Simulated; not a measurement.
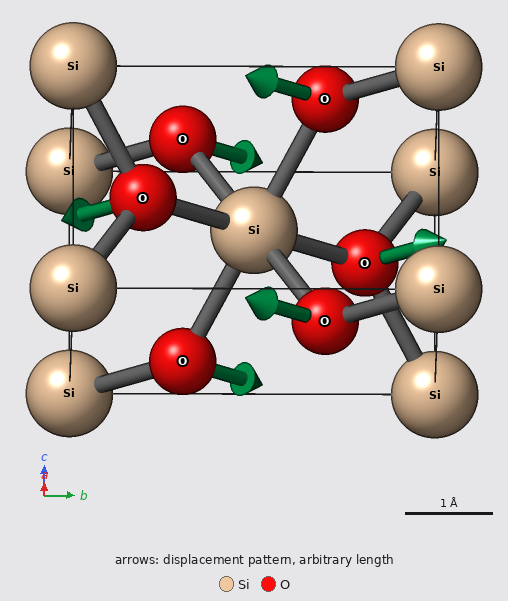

The lowest optical mode of a crystal of SiO₂ (a generated structure), space group P4₂/mnm (No. 136), at the zone centre. The green arrows give the relative displacements of the atoms. A ball-and-stick model of the cell of the calculation, seen from a free direction.

Level of theory: DFT PBE, scalar-relativistic, plane waves, PAW.

Input file:
```yaml
crystal:
  lattice:
    - [4.2361267054, 0.0, 0.0]
    - [0.0, 4.2361267054, 0.0]
    - [0.0, 0.0, 2.6904580793]
  atoms:
    - { symbol: Si, position: [0.5, 0.5, 0.5] }
    - { symbol: Si, position: [0.0, 0.0, 0.0] }
    - { symbol: O, position: [0.1930160627, 0.8069839373, 0.5] }
    - { symbol: O, position: [0.3069839373, 0.3069839373, 0.0] }
    - { symbol: O, position: [0.8069839373, 0.1930160627, 0.5] }
    - { symbol: O, position: [0.6930160627, 0.6930160627, 0.0] }
basis:
  ecutwfc: 420
kpoints:
  mp_grid: { grid: [6, 6, 8] }
hamiltonian:
  xc: pbe
scf:
  occupations: { method: fixed }
output:
  eigenvalues: true
phonons:
  method: dfpt
  dielectric: true
  rigid_motions: translations
  eigenvectors: true
  qmesh: [2, 2, 4]
  temperatures: { t_max: 1000, t_step: 100 }
  qpath:
    path:
      - [[0.0, 0.0, 0.0], [0.0, 0.5, 0.0], [0.5, 0.5, 0.0], [0.0, 0.0, 0.0], [0.0, 0.0, 0.5], [0.0, 0.5, 0.5], [0.5, 0.5, 0.5], [0.0, 0.0, 0.5]]
      - [[0.0, 0.5, 0.0], [0.0, 0.5, 0.5]]
      - [[0.5, 0.5, 0.0], [0.5, 0.5, 0.5]]
    npoints: 8
```

Run as
```bash
dft run input.yaml --threads 1 --pin off --max-ram 2560MiB --backend cpu --events-out ev --progress --plain --runs-dir out
```

Frequencies are those without the non-analytic (LO–TO) term.

Is this crystal at a minimum with respect to the drawn distortion?

Answer. Yes: this softest mode has a real frequency, and so have all others here. That speaks for this wave vector alone: the rest of the zone isn't judged here. This is the B₁g mode at 27.5 meV, the lowest optical level, Raman-active by symmetry. The Si atoms stay at rest; atoms of one kind move against one another, with no net shift of their sublattice; the O–Si bond lengths don't change to first order, so for these it is a bending, tilting or sliding motion.

The PBE phonon run behind this took 12 min (wall time) on one thread of AMD EPYC 7R43 (Zen 3), with a peak memory of 0.94 GiB. The host was shared, and the program was a development build.
